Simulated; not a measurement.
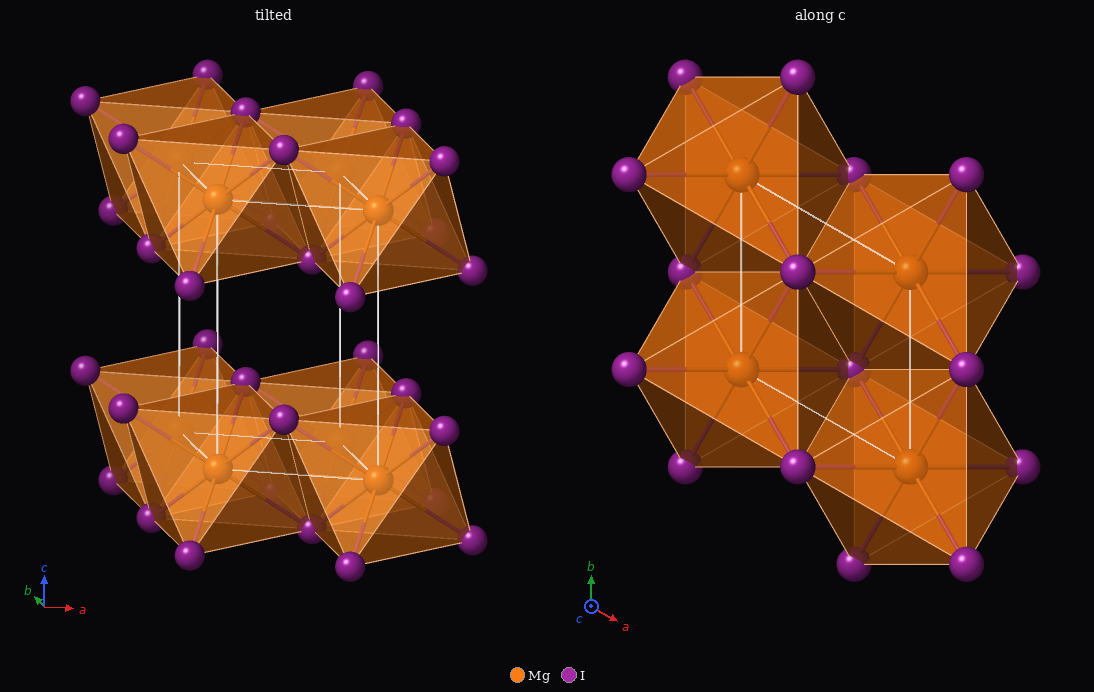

Crystal structure, polyhedral style, seen slightly off an axis and along the c axis. The frame is the conventional unit cell; atoms at its boundary are shown with their periodic copies. Some atoms of the next cells are drawn as well.

MgI₂, cadmium iodide (CdI₂, 1T) type, space group P-3m1 (No. 164), a = 4.157 Å, b = 4.157 Å, c = 6.873 Å, α = 90.00°, β = 90.00°, γ = 120.00°. Origin of the cell: a structure type filled with these elements by a generator (whether the compound takes this form wasn't checked). Earlier steps of the study may have refined or changed the cell and positions. The program was used for an electronic-structure calculation on it.

This one geometry was computed with an electronic-structure code (DFT, plane waves, PAW) at three levels of theory: HSE06, PBE and r2SCAN.

**How does the band gap change with the level of theory?**

PBE: a gap of 3.49 eV, indirect; r2SCAN: a gap of 4.11 eV, indirect; HSE06: a gap of 4.45 eV, indirect.

**Collect the results in a table.**

| level | cutoff (eV) | k-mesh of the run's cell | gap (eV) | pressure (GPa) |
| --- | --- | --- | --- | --- |
| HSE06 | 420 | 6×6×4 | 4.45 | 0.4 |
| PBE | 420 | 12×12×4 | 3.49 | 1.1 |
| r2SCAN | 500 | 12×12×4 | 4.11 | 0.6 |

Gaps are taken on the k-mesh, the band path or extra points of each run.

Wall times with 3 atoms in the input: PBE single point, 3.1 s; r2SCAN single point, 7 s; HSE06 single point, 73 s. They ran on 4 threads of Arm Neoverse V2. Launch command: `dft run input.yaml --threads 4 --pin off --max-ram 4608MiB --backend cpu --events-out ev --progress --plain --runs-dir out`. This isn't a like-for-like benchmark. The hosts were shared with other jobs. The program was a development build.
